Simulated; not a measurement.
System: KF (wurtzite type before relaxing), space group P6_3/mmc (No. 194), 4 atoms in the cell, relaxed with r2SCAN; a = 4.485 Å, c = 5.271 Å (hexagonal axes). Starting point: PBE, built-in PAW set, no spin polarisation, no spin-orbit coupling, 6×6×4 k mesh, 420 eV cutoff, fixed occupations. Many-body step: G0W0 with empty bands 149, screening cutoff 80 eV and frequency treatment contour deformation.

In PBE the smallest gap over these k points is 5.38 eV, with direct gaps of 5.38 eV at Γ, 7.30 eV at K and 7.34 eV at A.

What does G0W0 give?

Answer. Over the k points that were corrected, the smallest gap goes from 5.38 eV in PBE (direct at Γ) to 8.69 eV in G0W0 (direct at Γ), a change of +3.31 eV (+61 %). Counted from the valence top, the lowest empty level moves by +3.31 eV at Γ, +3.55 eV at K and +3.46 eV at A; over the 21 points that were corrected the shifts run from +3.31 to +3.69 eV: a spread of 0.38 eV on a mean of 3.51 eV, so one scissor shift describes this level only roughly. The quasiparticle weight (renormalisation factor) lies between 0.79 and 0.91 for the top filled and first empty levels.

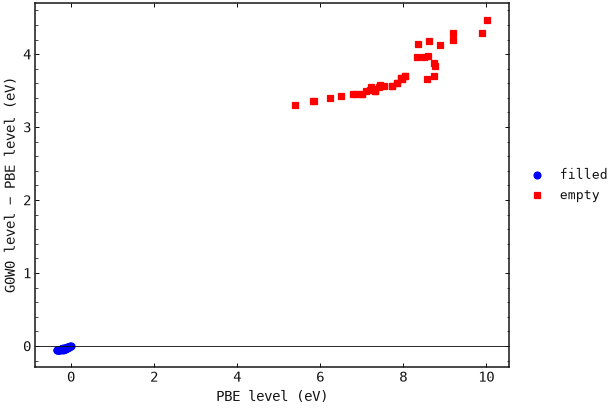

Change of each level from PBE to G0W0 against its PBE energy, both sets counted from their own valence top.

```csv
k point,PBE direct gap (eV),G0W0 direct gap (eV)
Γ,5.38,8.69
K,7.30,10.87
A,7.34,10.86
```

The usual form of KF is rocksalt. Bands, cutoffs and mesh are finite, so these values aren't at the basis limit.

The run behind this (4 atoms in its input) took 1.9 min (wall time) on 2 threads of Arm Neoverse V2, with a peak memory of 0.49 GiB. Command: `dft run input.yaml --threads 2 --pin off --max-ram 3686MiB --backend cpu --events-out ev --progress --plain --runs-dir out`. The host was shared, so the time is rough. The program was a development build.
